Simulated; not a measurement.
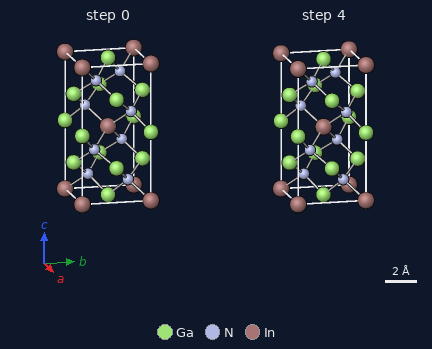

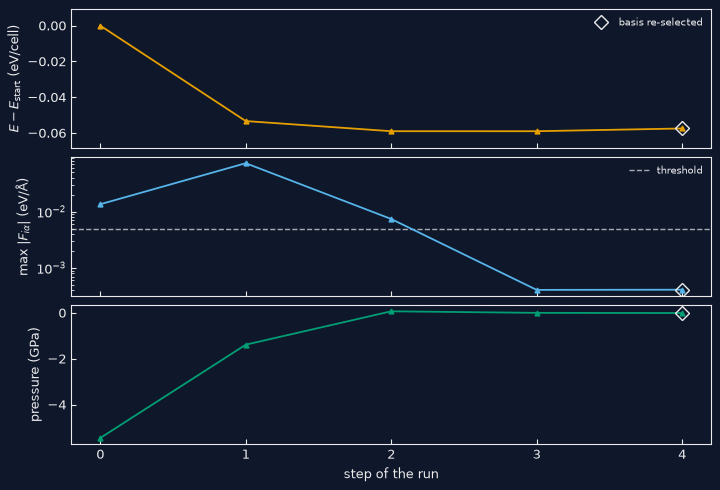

First and last geometry of a relaxation of crystalline InGa3N4 (a generated structure, set up in I-42m), with the history of the run. A ball-and-stick model of the conventional cell (2 times the calculation's cell), seen slightly off an axis. Lengths and directions refer to the drawn axes.

Computed with DFT, r2SCAN, plane waves, PAW.

The input:
```yaml
crystal:
  lattice:
    - [-2.3393909723, 2.3393909723, 4.6529435711]
    - [2.3393909723, -2.3393909723, 4.6529435711]
    - [2.3393909723, 2.3393909723, -4.6529435711]
  atoms:
    - { symbol: Ga, position: [0.75, 0.25, 0.5] }
    - { symbol: "N", position: [0.1351987522, 0.6002508859, 0.0] }
    - { symbol: Ga, position: [0.5, 0.5, 0.0] }
    - { symbol: "N", position: [0.8648012478, 0.8648012478, 0.4650521338] }
    - { symbol: Ga, position: [0.25, 0.75, 0.5] }
    - { symbol: "N", position: [0.6002508859, 0.1351987522, 0.0] }
    - { symbol: In, position: [0.0, 0.0, 0.0] }
    - { symbol: "N", position: [0.3997491141, 0.3997491141, 0.5349478662] }
kpoints:
  mp_grid: { grid: [8, 8, 8] }
hamiltonian:
  xc: r2scan
scf:
  occupations: { method: fermi_dirac, width: 0.02 }
relax:
  f_tol: 0.005
  cell: {}
```

Command:
```bash
dft run input.yaml --threads 4 --pin off --max-ram 6451MiB --backend cpu --events-out ev --progress --plain --runs-dir out
```

Did the run converge, and what did it change?

It converged. Over 3 accepted moves (4 points after the start) the energy falls by 57.5 meV per cell of the calculation. Largest force component: 0.014 eV/Å at the start, 0.00041 eV/Å at the end. Pressure: −5.46 GPa at the start and −0.01 GPa at the end. The SCF was repeated once at an unchanged geometry on a basis and grid sized afresh for the cell, which shifted the energy by 1.5 meV per cell of the calculation at most. No atom moves by more than 0.005 Å relative to the cell. Cell: a = b 4.679 → 4.629 Å (−1.1 %), c 9.306 → 9.201 Å (−1.1 %). Volume −3.2 %. Some distances before and after: Ga1–N2 1.987 → 1.965 Å, Ga3–N4 1.970 → 1.948 Å, In7–N8 2.156 → 2.136 Å. The space group stays I-42m (No. 121).

The r2SCAN relaxation behind this (8 atoms in its input) needed 63 s (wall time) on 4 threads of Arm Neoverse V1, with a peak memory of 0.89 GiB. The host was shared, and the program was a development build.
